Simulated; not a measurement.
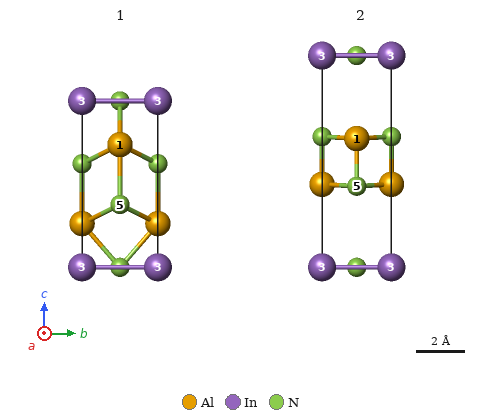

Two geometries of solid Al₂InN₃ (built on the Hf2CuSb3-115 type type), drawn at one scale. One is the start of a relaxation, the other its converged end. The picture is a ball-and-stick view of the cell of the calculation, seen along the a axis.

Computed with an electronic-structure code, DFT, PBEsol, plane waves, PAW. Settings: plane-wave cutoff 420 eV; k-point mesh 6 × 6 × 4; occupations fermi dirac; smearing width 0.03 eV; no spin polarisation; cell and atoms relaxed; force threshold 0.01 eV/Å; at most 120 steps.

Question: Which of the two is the end point?

Answer: Structure 2 is the relaxed one. The largest moves relative to the cell, 1.15 Å, are those of Al atoms. By element the largest moves are Al 1.15 Å, N 0.05 Å. In stays in place. Cell: a = b 3.190 → 2.917 Å (−8.5 %), c 6.997 → 8.904 Å (+27.3 %). Volume +6.4 %. Some distances before and after: Al–N 2.434 → 3.783 Å, Al–In 2.434 → 3.783 Å, Al–N 2.518 → 2.004 Å, Al–N 2.394 → 2.064 Å. Bond angles that change, for instance: N–Al–N 140.8° → 175.5°, Al–N–Al 140.8° → 175.5°, N–Al–N 83.6° → 89.9°. The space group stays P-4m2 (No. 115). The energy falls by 1452 meV per atom in 17 accepted moves (22 points after the start). Largest force component: 7.5 eV/Å at the start, 0.00022 eV/Å at the end. Pressure: −2.55 GPa at the start and 0.00 GPa at the end. The line search rejected the trial step at point 13 of the run, counted from 0. At 4 points the geometry stayed and the basis and grid were re-selected for the new cell (energy shift of 15.4 meV per atom at most each time).

Time and hardware: the PBEsol relaxation behind this (6 atoms in its input) needed 35 s of wall time on 2 threads of AMD EPYC 7R13 (Zen 3), with a peak memory of 0.6 GiB. The command was `dft run input.yaml --threads 2 --pin off --max-ram 20275MiB --backend cpu --events-out ev --progress --plain --runs-dir out`. The host was shared, so the time is rough. The program was a development build.
